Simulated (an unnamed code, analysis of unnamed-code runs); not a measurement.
# Migration in SrCl2 (Fm-3m): V_Cl hop (3.5 Å), charge +1

Wanted: path and barrier of a jump of Cl in SrCl2 (Fm-3m) at charge +1. The case: V_Cl hop (3.5 Å), in a cell of 108 host atoms with 1 Cl taken out.

Program: the unnamed code. Level of theory: plane-wave PAW DFT, PBEsol; nudged elastic band between two relaxed defect structures at fixed charge in a uniform background. Results are calculated unless marked as measured.

### Step 1. Starting point

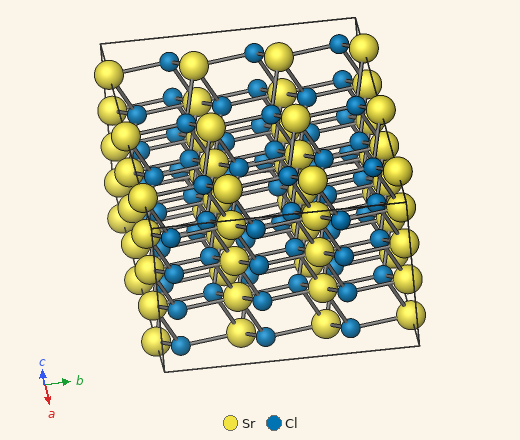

Start, viewed from a free direction; strontium yellow, chlorine blue. Some periodic images of atoms are drawn too.

The cell holds 107 atoms: 36 Sr and 71 Cl. Cell: a = 14.653 Å, b = 14.653 Å, c = 19.538 Å, α = 60.0°, β = 60.0°, γ = 60.0°. It derives from SrCl2 (space group Fm-3m). Nearest the centre at fractional (0.333, 0.500, 0.500): Cl17 at 1.73 Å, Sr66 at 2.44 Å, Sr55 at 2.44 Å, Cl53 at 3.86 Å, Cl20 at 3.86 Å, Cl65 at 3.86 Å, Cl33 at 3.86 Å, Cl41 at 3.86 Å. The cell carries charge +1.

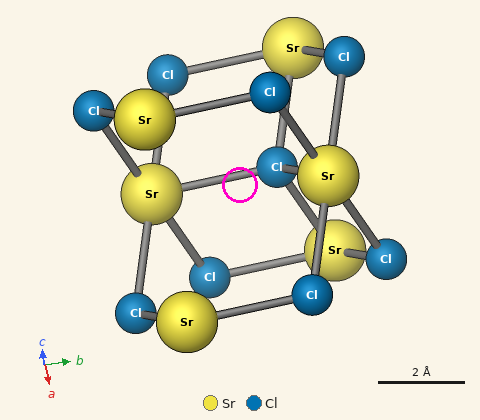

The atoms within 5 Å of the centre. A ring marks the middle of the ideal hop wherever no atom is near it.

The cell's shortest repeat is 14.7 Å.

### Step 2. Relaxation of the start point, charge +1

A barrier is counted from a minimum, so both ends are relaxed first. Small random displacements break the symmetry of the ideal sites, so that the defect can distort if it gains by it. The charge of +1 is set by the electron count, and a uniform background keeps the cell neutral.

qp1_c108k1s.start/input.yaml reads:

```yaml
crystal:
  lattice:
    - [0.0, 10.36148752, 10.36148752]
    - [10.36148752, 0.0, 10.36148752]
    - [13.81531669, 13.81531669, 0.0]
  atoms:
    - { symbol: Sr, position: [0.0, 0.0, 0.0] }
    - { symbol: Cl, position: [0.25, 0.25, 0.1875] }
[... 2 atom lines left out ...]
    - { symbol: Cl, position: [0.25, 0.25, 0.4375] }
[... 1 atom line left out ...]
    - { symbol: Sr, position: [0.0, 0.0, 0.5] }
    - { symbol: Cl, position: [0.25, 0.25, 0.6875] }
[... 5 atom lines left out ...]
    - { symbol: Cl, position: [0.25, 0.58333333, 0.1875] }
[... 2 atom lines left out ...]
    - { symbol: Cl, position: [0.25, 0.58333333, 0.4375] }
[... 1 atom line left out ...]
    - { symbol: Sr, position: [0.0, 0.33333333, 0.5] }
    - { symbol: Cl, position: [0.25, 0.58333333, 0.6875] }
    - { symbol: Cl, position: [0.08333333, 0.41666667, 0.5625] }
    - { symbol: Sr, position: [0.0, 0.33333333, 0.75] }
[... 1 atom line left out ...]
    - { symbol: Cl, position: [0.08333333, 0.41666667, 0.8125] }
[... 1 atom line left out ...]
    - { symbol: Cl, position: [0.25, 0.91666667, 0.1875] }
[... 2 atom lines left out ...]
    - { symbol: Cl, position: [0.25, 0.91666667, 0.4375] }
    - { symbol: Cl, position: [0.08333333, 0.75, 0.3125] }
    - { symbol: Sr, position: [0.0, 0.66666667, 0.5] }
[... 1 atom line left out ...]
    - { symbol: Cl, position: [0.08333333, 0.75, 0.5625] }
    - { symbol: Sr, position: [0.0, 0.66666667, 0.75] }
[... 5 atom lines left out ...]
    - { symbol: Sr, position: [0.33333333, 0.0, 0.25] }
    - { symbol: Cl, position: [0.58333333, 0.25, 0.4375] }
[... 2 atom lines left out ...]
    - { symbol: Cl, position: [0.58333333, 0.25, 0.6875] }
    - { symbol: Cl, position: [0.41666667, 0.08333333, 0.5625] }
    - { symbol: Sr, position: [0.33333333, 0.0, 0.75] }
[... 1 atom line left out ...]
    - { symbol: Cl, position: [0.41666667, 0.08333333, 0.8125] }
[... 1 atom line left out ...]
    - { symbol: Cl, position: [0.58333333, 0.58333333, 0.1875] }
[... 1 atom line left out ...]
    - { symbol: Sr, position: [0.33333333, 0.33333333, 0.25] }
    - { symbol: Cl, position: [0.58333333, 0.58333333, 0.4375] }
    - { symbol: Cl, position: [0.41666667, 0.41666667, 0.3125] }
    - { symbol: Sr, position: [0.33333333, 0.33333333, 0.5] }
[... 1 atom line left out ...]
    - { symbol: Sr, position: [0.33333333, 0.33333333, 0.75] }
[... 1 atom line left out ...]
    - { symbol: Cl, position: [0.41666667, 0.41666667, 0.8125] }
[... 3 atom lines left out ...]
    - { symbol: Sr, position: [0.33333333, 0.66666667, 0.25] }
[... 1 atom line left out ...]
    - { symbol: Cl, position: [0.41666667, 0.75, 0.3125] }
    - { symbol: Sr, position: [0.33333333, 0.66666667, 0.5] }
[... 1 atom line left out ...]
    - { symbol: Cl, position: [0.41666667, 0.75, 0.5625] }
    - { symbol: Sr, position: [0.33333333, 0.66666667, 0.75] }
[... 8 atom lines left out ...]
    - { symbol: Sr, position: [0.66666667, 0.0, 0.5] }
[... 1 atom line left out ...]
    - { symbol: Cl, position: [0.75, 0.08333333, 0.5625] }
[... 6 atom lines left out ...]
    - { symbol: Sr, position: [0.66666667, 0.33333333, 0.25] }
    - { symbol: Cl, position: [0.91666667, 0.58333333, 0.4375] }
    - { symbol: Cl, position: [0.75, 0.41666667, 0.3125] }
    - { symbol: Sr, position: [0.66666667, 0.33333333, 0.5] }
    - { symbol: Cl, position: [0.91666667, 0.58333333, 0.6875] }
    - { symbol: Cl, position: [0.75, 0.41666667, 0.5625] }
[... 6 atom lines left out ...]
    - { symbol: Sr, position: [0.66666667, 0.66666667, 0.25] }
    - { symbol: Cl, position: [0.91666667, 0.91666667, 0.4375] }
[... 1 atom line left out ...]
    - { symbol: Sr, position: [0.66666667, 0.66666667, 0.5] }
[... 4 atom lines left out ...]
    - { symbol: Cl, position: [0.75, 0.75, 0.8125] }
total_charge: 1
basis:
  ecutwfc: 420
  xc_grid: 2
hamiltonian:
  xc: pbesol
kpoints:
  mp_grid: { grid: [1, 1, 1], shift: [0.25, 0.25, 0.25] }
scf:
  occupations: { method: fixed }
  max_iter: 150
output:
  forces: true
relax:
  f_tol: 0.02
  max_steps: 70
  random_displacement: { amplitude: 0.03, seed: 2484 }
```

The run is started by

```sh
> dft run input.yaml --threads 32 --pin off --max-ram 84787MiB --backend cuda --events-out ev --progress --plain --runs-dir out --max-vram 78GiB
```

Numbers of over 12 decimals in the logs are rounded to 6 here.

What it wrote:

```text
[...]
Engine: dft, aarch64-unknown-linux-gnu
[...]
Pseudopotential: Sr, paw, valence charge 10, recommended cutoff 420 eV (normal), Sr.paw
Pseudopotential: Cl, paw, valence charge 7, recommended cutoff 420 eV (normal), Cl.paw
Functional definition: PBEsol
[...]
Crystal: 107 atoms, lattice volume = 2966.437 Å³
Basis set: ecut = 420 eV, 58097 PW (Γ), exchange–correlation on 200×200×270 points (8 copies of the dense FFT grid, shifted against one another)
Bands: 535, of which v1, the nominal top of the filled ones, is band 428 counted from 1 (427 counted from 0)
[...]
k-points: 1
[...]
Functional: x = pbesol(κ = 0.804, μ = 0.123457), c = pbesol(β = 0.046)
[...]
SCF iter   2: F=—  HF=-201310.665996 eV  |F-HF|=—  |Δ(HF+E_count)|=   1.60e-1  Δρ=1.35e-3  dr2=1.17e-1  ethr=8.20e-5  ⟨swp⟩=5.0  Hψ=851  notcnv=0  defer=105
[...]
SCF 1 converged in 7 iterations: F = -201310.665454 eV  dr2 = 6.72e-7
[...]
relax step   1: F+E_penalty+E_count = -201310.66545400 eV  Δ(F+E_penalty+E_count) = +0.000e0 eV  max|allowed force component| = 7.501e-1 eV/Å  Δτ_max = 0.0000 Å  (7 SCF iters, dr2 threshold 1.00e-5 eV [...]
[...]
SCF iter   2: F=—  HF=-201311.611953 eV  |F-HF|=—  |Δ(HF+E_count)|=   2.71e-1  Δρ=1.95e-3  dr2=1.40e-1  ethr=1.15e-4  ⟨swp⟩=4.0  Hψ=834  notcnv=0  defer=105
[...]
SCF iter   7: F=-201311.590940 eV  HF=-201311.590939 eV  |F-HF|=1.25e-6  |Δ(HF+E_count)|=   1.78e-5  Δρ=3.07e-6  dr2=5.87e-7  ethr=9.34e-10  ⟨swp⟩=2.0  Hψ=1721  notcnv=0
[...]
SCF 4 converged in 6 iterations: F = -201311.868686 eV  dr2 = 6.03e-8
[...]
relax step   4: F+E_penalty+E_count = -201311.86868624 eV  Δ(F+E_penalty+E_count) = -8.377e-3 eV  max|allowed force component| = 8.209e-3 eV/Å  Δτ_max = 0.0223 Å  (6 SCF iters, accepted)
SCF converged after 6 iterations
[...]
```

The job ended after 4.7 s (1 × NVIDIA GB200 with 32 threads of Arm Neoverse V2, shared host; peak memory 1.6 GiB; 15 s of CPU time).

The steps of the relaxation:

```csv
step,energy less that of the first step (eV),largest force component (eV/Å)
1,0.0000,0.7501
2,-0.9255,0.2854
3,-1.1949,0.0345
4,-1.2032,0.0082
```

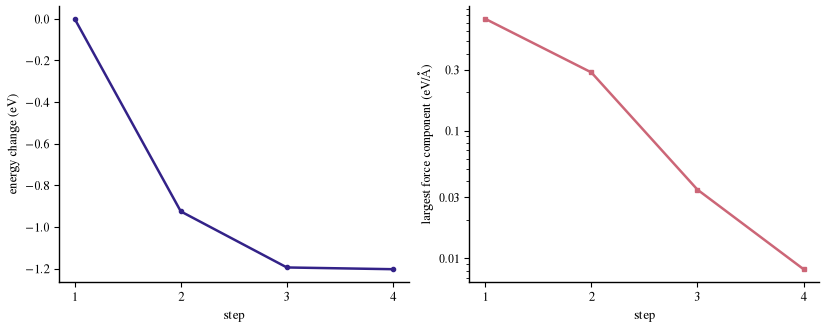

Energy and largest force along the relaxation.

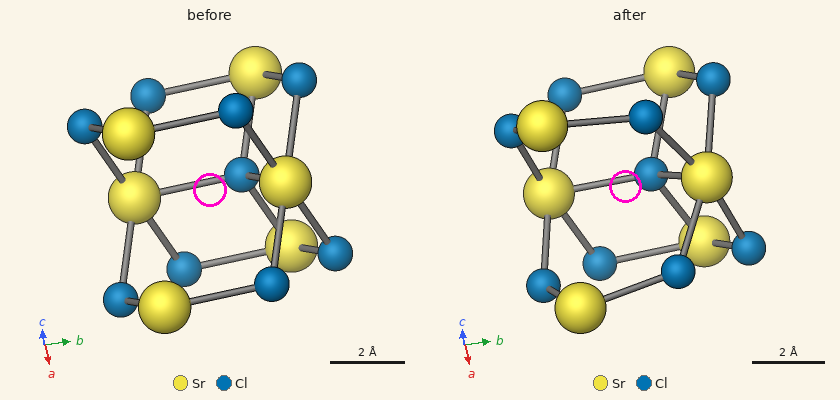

Before and after: the atoms that start within 5 Å of the centre. Cl44, which moves most, is ringed if it is among them. A ring with no atom in it marks the middle of the ideal hop.

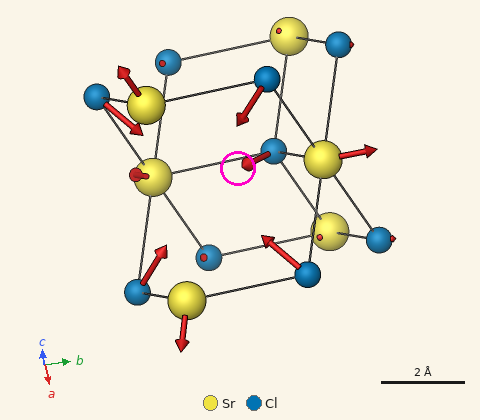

Displacements in the relaxation from the typed sites near the centre, exaggerated, the mean shift taken out; the longest in the cell stands for 0.30 Å. A ring marks the middle of the ideal hop wherever no atom is near it.

The atoms that moved most (Å, from the sites as typed, ahead of the random displacement, the mean shift of all atoms taken out):

```csv
atom,dx,dy,dz,length
Cl44,0.003,-0.295,-0.005,0.295
Cl20,-0.293,0.004,-0.005,0.293
Cl41,0.292,-0.001,0.001,0.292
Cl17,-0.003,0.291,0.001,0.291
Cl53,0.002,0.003,-0.290,0.290
Cl8,0.003,0.002,0.289,0.289
Sr57,0.140,0.141,-0.146,0.246
Sr55,-0.129,-0.129,-0.125,0.221
```

Neighbours of Cl17 at the end:

```csv
atom,distance (Å)
Sr55,2.928
Sr66,2.930
Sr63,3.151
Sr31,3.168
Cl33,3.483
Cl21,3.483
Cl54,3.489
Cl65,3.491
```

This step gave:

- free energy: -201311.8687 eV
- r.m.s. move of the farther half of the atoms: 0.03568 Å
- largest move from the ideal geometry of this structure, a common shift of the far atoms taken out: 0.2935 Å

The relaxation gained 1.203 eV and ended with a largest force component of 0.0082 eV/Å.

### Step 3. Relaxation of the end point, charge +1

The end point is relaxed in the same cell and settings, so that the two energies compare. Atoms more than 3.2 Å from the middle of the hop start where the first relaxation left them, the nearer ones on or close to their ideal places, with small random displacements.

qp1_c108k1s.end/input.yaml reads:

```yaml
crystal:
  lattice:
    - [0.0, 10.36148752, 10.36148752]
    - [10.36148752, 0.0, 10.36148752]
    - [13.81531669, 13.81531669, 0.0]
  atoms:
    - { symbol: Sr, position: [0.00013894, -0.00033385, 0.00032193] }
    - { symbol: Cl, position: [0.25055952, 0.25003131, 0.18684454] }
[... 5 atom lines left out ...]
    - { symbol: Cl, position: [0.26400784, 0.26358268, 0.67733735] }
[... 8 atom lines left out ...]
    - { symbol: Cl, position: [0.416667, 0.416667, 0.5625] }
[... 2 atom lines left out ...]
    - { symbol: Cl, position: [0.26416157, 0.56839968, 0.677355] }
    - { symbol: Cl, position: [0.08301827, 0.41524171, 0.56195572] }
[... 11 atom lines left out ...]
    - { symbol: Cl, position: [0.08311075, 0.75185103, 0.56185052] }
[... 7 atom lines left out ...]
    - { symbol: Cl, position: [0.56930031, 0.26378917, 0.44813593] }
[... 11 atom lines left out ...]
    - { symbol: Cl, position: [0.56948538, 0.56892929, 0.44832676] }
    - { symbol: Cl, position: [0.41582692, 0.4152261, 0.31171817] }
    - { symbol: Sr, position: [0.33333333, 0.33333333, 0.5] }
[... 7 atom lines left out ...]
    - { symbol: Sr, position: [0.33484533, 0.6647753, 0.25098541] }
[... 1 atom line left out ...]
    - { symbol: Cl, position: [0.41619221, 0.75249961, 0.31188681] }
    - { symbol: Sr, position: [0.33333333, 0.66666667, 0.5] }
[... 40 atom lines left out ...]
    - { symbol: Cl, position: [0.75078703, 0.75029848, 0.81109539] }
total_charge: 1
basis:
  ecutwfc: 420
  xc_grid: 2
hamiltonian:
  xc: pbesol
kpoints:
  mp_grid: { grid: [1, 1, 1], shift: [0.25, 0.25, 0.25] }
scf:
  occupations: { method: fixed }
  max_iter: 150
output:
  forces: true
relax:
  f_tol: 0.02
  max_steps: 70
  random_displacement: { amplitude: 0.01, seed: 2484 }
```

What it wrote:

```text
[...]
Crystal: 107 atoms, lattice volume = 2966.437 Å³
Basis set: ecut = 420 eV, 58097 PW (Γ), exchange–correlation on 200×200×270 points (8 copies of the dense FFT grid, shifted against one another)
Bands: 535, of which v1, the nominal top of the filled ones, is band 428 counted from 1 (427 counted from 0)
[...]
k-points: 1
[...]
SCF iter   2: F=—  HF=-201310.231334 eV  |F-HF|=—  |Δ(HF+E_count)|=   1.61e-1  Δρ=1.30e-3  dr2=9.66e-2  ethr=7.92e-5  ⟨swp⟩=5.0  Hψ=862  notcnv=0  defer=105
[...]
SCF 1 converged in 7 iterations: F = -201310.227209 eV  dr2 = 8.73e-7
[...]
relax step   1: F+E_penalty+E_count = -201310.22720896 eV  Δ(F+E_penalty+E_count) = +0.000e0 eV  max|allowed force component| = 1.024e0 eV/Å  Δτ_max = 0.0000 Å  (7 SCF iters, dr2 threshold 1.00e-5 eV, [...]
[...]
SCF 4 converged in 6 iterations: F = -201311.868424 eV  dr2 = 3.66e-8
relax step   4: F+E_penalty+E_count = -201311.86842391 eV  Δ(F+E_penalty+E_count) = -1.067e-2 eV  max|allowed force component| = 1.317e-2 eV/Å  Δτ_max = 0.0276 Å  (6 SCF iters, accepted)
SCF converged after 6 iterations
[...]
```

The job ended after 5.1 s (1 × NVIDIA GB200 with 32 threads; peak memory 1.5 GiB).

Step by step:

```csv
step,energy less that of the first step (eV),largest force component (eV/Å)
1,0.0000,1.0240
2,-1.2593,0.3511
3,-1.6305,0.0474
4,-1.6412,0.0132
```

The atoms that moved most (Å, from the sites as typed, ahead of the random displacement):

```csv
atom,dx,dy,dz,length
Cl54,0.318,0.019,0.025,0.319
Cl20,0.315,0.018,0.025,0.317
Cl65,-0.023,0.014,-0.314,0.315
Cl8,-0.021,0.014,-0.312,0.313
Cl21,0.018,0.010,0.305,0.306
Cl33,-0.304,0.015,-0.020,0.305
Cl41,-0.304,0.015,-0.019,0.305
Cl53,0.016,0.010,0.304,0.305
```

Neighbours of Cl17 at the end:

```csv
atom,distance (Å)
Sr66,2.924
Sr55,2.925
Sr57,3.157
Sr90,3.173
Cl41,3.483
Cl53,3.484
Cl20,3.489
Cl8,3.490
```

Read from the output:

- free energy: -201311.8684 eV
- r.m.s. move of the farther half of the atoms: 0.03801 Å
- largest move from the ideal geometry of this structure, a common shift of the far atoms taken out: 0.3012 Å

The relaxation gained 1.641 eV and ended with a largest force component of 0.013 eV/Å. The end lies within 1 meV of the start.

(Part 1 of 2 ends here.)

[Logs are printed without paths, hosts, clocks, repeated set-up lines and the standing remarks that a program may print on its own settings, such as how far it seeks lower states.]

[Hosts, paths, dates, database ids (printed as entryN), source tags and the programs' standing remarks are cut or masked in the printed files.]
